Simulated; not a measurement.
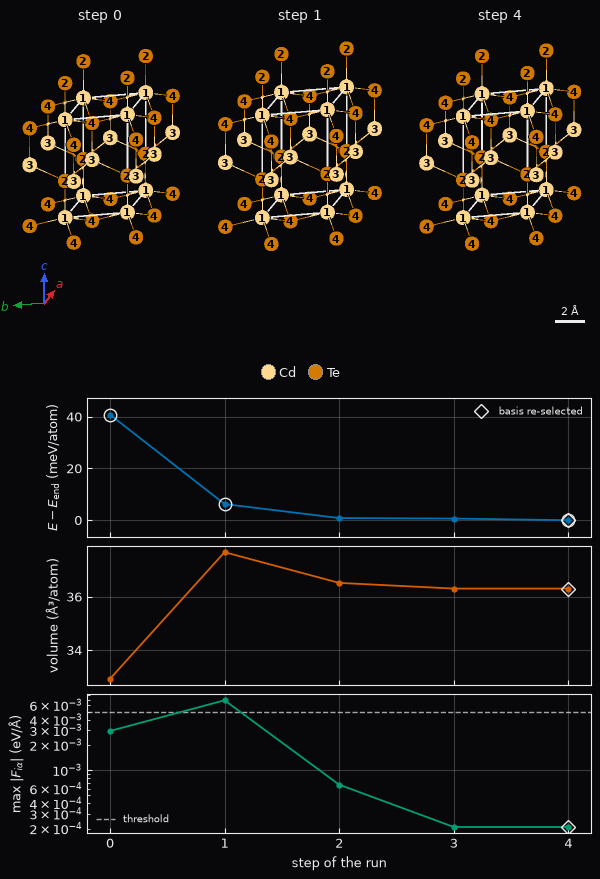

Frames of a relaxation of a crystal of CdTe (a generated structure, set up in P6_3mc), marked on the history of the run. Style: ball-and-stick. Shown: the cell of the calculation, from a free direction.

The calculation used DFT PBE, scalar-relativistic, plane waves, PAW.

Input file:
```yaml
crystal:
  lattice:
    - [4.532554, 0.0, 0.0]
    - [-2.266277, 3.925307, 0.0]
    - [0.0, 0.0, 7.40163]
  atoms:
    - { symbol: Cd, position: [0.0, 0.0, 0.0] }
    - { symbol: Te, position: [0.0, 0.0, 0.375] }
    - { symbol: Cd, position: [0.33333333, 0.66666667, 0.5] }
    - { symbol: Te, position: [0.33333333, 0.66666667, 0.875] }
basis:
  ecutwfc: 420
kpoints:
  mp_grid: { grid: [6, 6, 4] }
hamiltonian:
  xc: pbe
scf:
  occupations: { method: gaussian, width: 0.02 }
output:
  forces: true
  stress: true
  eigenvalues: true
relax:
  adjacent_minimum: "off"
  f_tol: 0.005
  max_steps: 80
  cell: { stress_tol: 0.05 }
```

Run as
```bash
dft run input.yaml --threads 1 --pin off --max-ram 2560MiB --backend cpu --events-out ev --progress --plain --runs-dir out
```

### What happens along the run?

The energy falls by 40.8 meV per atom in 3 accepted moves (4 points after the start). Largest force component: 0.0029 eV/Å at the start, 0.00021 eV/Å at the end. Pressure: 4.27 GPa at the start and −0.03 GPa at the end. The SCF was repeated once at an unchanged geometry on a basis and grid sized afresh for the cell, which shifted the energy by 0.6 meV per atom at most. No atom moves by more than 0.005 Å relative to the cell. The drawn cell changes as follows: a = b 4.533 → 4.677 Å (+3.2 %), c 7.402 → 7.666 Å (+3.6 %); the volume changes by +10.3 %. Some distances before and after: Cd1–Te2 2.776 → 2.871 Å. The space group stays P6_3mc (No. 186). The run took 50 s on 1 thread of Intel(R) Xeon(R) Processor @ 2.70GHz, on a shared host, peak memory 0.45 GiB. Energy changes below include the shifts from bases selected anew. From step 0 to 1: volume +14.4 %, energy −34.6 meV per atom. From step 1 to 4: volume −3.6 %, energy −6.2 meV per atom.

```json
{"step": "0", "E − E(0), meV/atom": "0.00", "largest force component, eV/Å": "0.0029", "pressure, GPa": "4.27", "volume, Å³/atom": "32.922", "note": ""}
{"step": "1", "E − E(0), meV/atom": "-34.56", "largest force component, eV/Å": "0.0068", "pressure, GPa": "-1.19", "volume, Å³/atom": "37.671", "note": ""}
{"step": "2", "E − E(0), meV/atom": "-39.97", "largest force component, eV/Å": "0.0007", "pressure, GPa": "-0.22", "volume, Å³/atom": "36.521", "note": ""}
{"step": "3", "E − E(0), meV/atom": "-40.17", "largest force component, eV/Å": "0.0002", "pressure, GPa": "-0.02", "volume, Å³/atom": "36.307", "note": ""}
{"step": "4", "E − E(0), meV/atom": "-40.81", "largest force component, eV/Å": "0.0002", "pressure, GPa": "-0.03", "volume, Å³/atom": "36.307", "note": "same geometry, new basis"}
```
